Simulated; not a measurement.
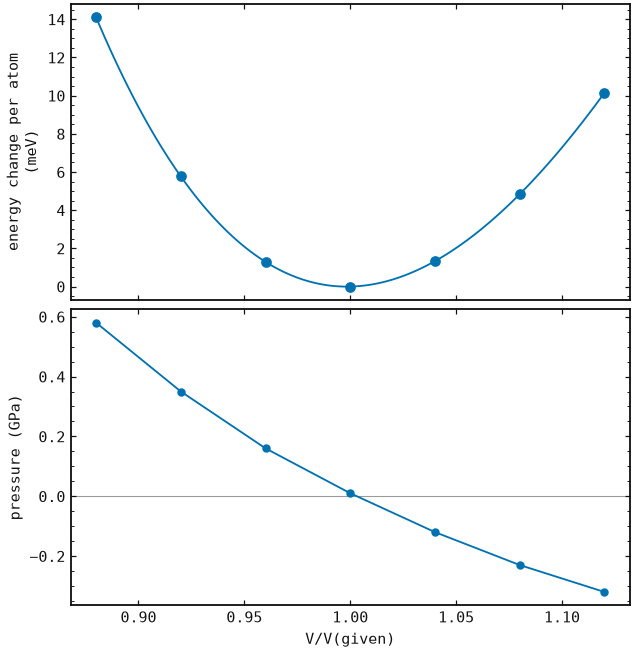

The picture above shows the energy change per atom and pressure against V/V(given) for K, space group P6_3/mmc (No. 194).

Cell as given: a = 4.716 Å, b = 4.716 Å, c = 15.384 Å, α = 90.00°, β = 90.00°, γ = 120.00°; 4 atoms.

Method: plane-wave DFT, scalar-relativistic PAW made under PBE with cores redone for the functional, no dispersion; the given relaxed cell is scaled uniformly, energy at zero smearing counts from the unscaled cell, pressure at the given Fermi-Dirac smearing is positive in compression. Level: PBE, no spin polarisation.

```tsv
setting	value
wave cutoff	420 eV
smearing width	0.1 eV
k mesh	9×9×3
```

V(given) is 74.06 Å³/atom; the printed pressures vanish at a volume slightly off the minimum of the energy fit, as a finite basis (Pulay stress) and smearing make them.

Q: What equilibrium volume and bulk modulus follow from the curve?

A: A third-order Birch–Murnaghan fit gives V0 = 73.95 Å³/atom, B0 = 3.56 GPa and B′ = 3.8.

Q: What does the pressure do across the range?

A: It falls from 0.58 GPa at V/V(given) 0.88 to −0.32 GPa at 1.12, and changes sign near 1.00.

Time and hardware: 7 timed runs behind this (PBE equation of state; inputs of 4 atoms) took 8.2 to 14 s of wall time each (median 9.8 s), on one thread of Intel Xeon Platinum 8259CL (Skylake/Cascade Lake). The hosts were shared, so the times are rough. The program was a development build.
